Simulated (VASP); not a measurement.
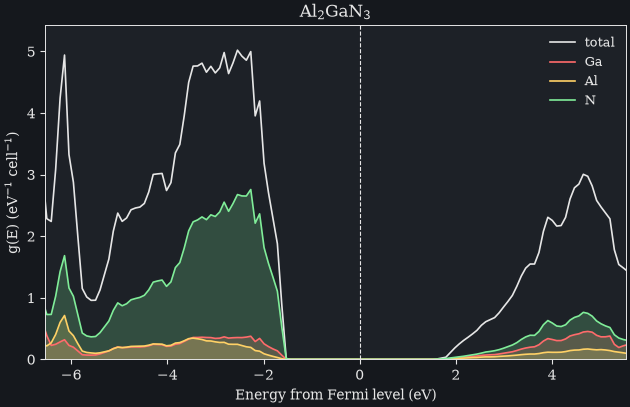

Density of states of Al2GaN3, space group Imm2, 6 atoms in the primitive cell (a = 5.45 Å, b = 5.45 Å, c = 5.45 Å, α = 146.43°, β = 59.97°, γ = 131.85°). VASP 6.6.1; PBE, VASP PAW PBE potentials, release 64 (Al, Ga_d, N), no spin polarisation, no spin-orbit coupling, 10×10×10 k mesh in the self-consistent step, 520 eV cutoff. Energies are counted from the Fermi level. The partial curves are projected inside the PAW spheres; the rest of the total lies in parts that aren't drawn and between the spheres.

There is a gap; over the k points computed it is 3.07 eV. By projected weight, the top eV of the valence band is N (84 %).

The density of states was taken on a 15×15×15 mesh with the tetrahedron method. LDA, GGA and most meta-GGA functionals understate gaps. The cell was built by a generator and needn't be a form met in nature.

Run time: the VASP run behind this (6 atoms in its input) took 3.3 min of wall time on 4 MPI ranks of Intel Xeon 6975P-C (Granite Rapids). Launch command: `mpirun -np 4 vasp_std > vasp.out`. The host was shared with other jobs.
